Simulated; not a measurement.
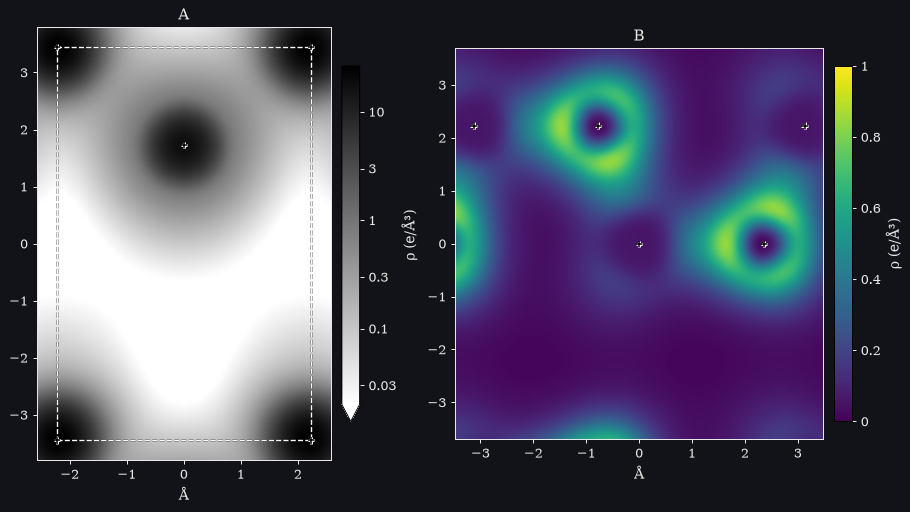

The valence electron density of 2 systems, each on a plane through atoms (crosses mark nuclei in the plane).

Level of theory: DFT, HSE06, plane waves, PAW.

System 1: CdTe, the (100) plane of the conventional cell. Space group I-4m2; started from the zincblende prototype, which need not be the ambient phase; changed on purpose from its base cell (epitaxial xy strain -4.0%).

```cif
data_structure
_symmetry_space_group_name_H-M 'P 1'
_symmetry_Int_Tables_number 1
_cell_length_a 4.4530
_cell_length_b 4.4530
_cell_length_c 6.8971
_cell_angle_alpha 90.000
_cell_angle_beta 90.000
_cell_angle_gamma 90.000
_cell_volume 136.76
loop_
_atom_site_label
_atom_site_type_symbol
_atom_site_fract_x
_atom_site_fract_y
_atom_site_fract_z
_atom_site_occupancy
Cd1 Cd 0.00000 0.00000 0.00000 1
Cd2 Cd 0.50000 0.50000 0.50000 1
Te1 Te 0.50000 0.00000 0.25000 1
Te2 Te 0.00000 0.50000 0.75000 1
```

System 2: AlP, the (110) plane of the conventional cell. Space group P6₃mc; started from the wurtzite prototype, which need not be the ambient phase; changed on purpose from its base cell (uniaxial z strain -1.5%).

```
Al P
1.0
     3.86657    0.00000    0.00000
    -1.93328    3.34855    0.00000
     0.00000    0.00000    6.25683
Al P
2 2
Direct
  0.33333 0.66667 0.99902
  0.66667 0.33333 0.49902
  0.33333 0.66667 0.37598
  0.66667 0.33333 0.87598
```

Question: Which map belongs to which system?

Answer: Panel A is system 1, CdTe: the plane holds Cd and Te. Cd–Te (2.82 Å): ρ is about 0.35 e/Å³ halfway. Panel B is system 2, AlP: the plane holds Al and P. Al–P (2.36 Å): the density is about 0.53 e/Å³ at the midpoint.

Cost: of two timed runs behind this (HSE06 single point; inputs of 2 to 4 atoms), the shorter took 41 s of wall time and the longer 80 s, on 4 threads of Intel Xeon at 2.7 GHz. Launch command: `dft run input.yaml --threads 4 --pin off --max-ram 4608MiB --backend cpu --events-out ev --progress --plain --runs-dir out`. The hosts were shared, and the program was a development build.
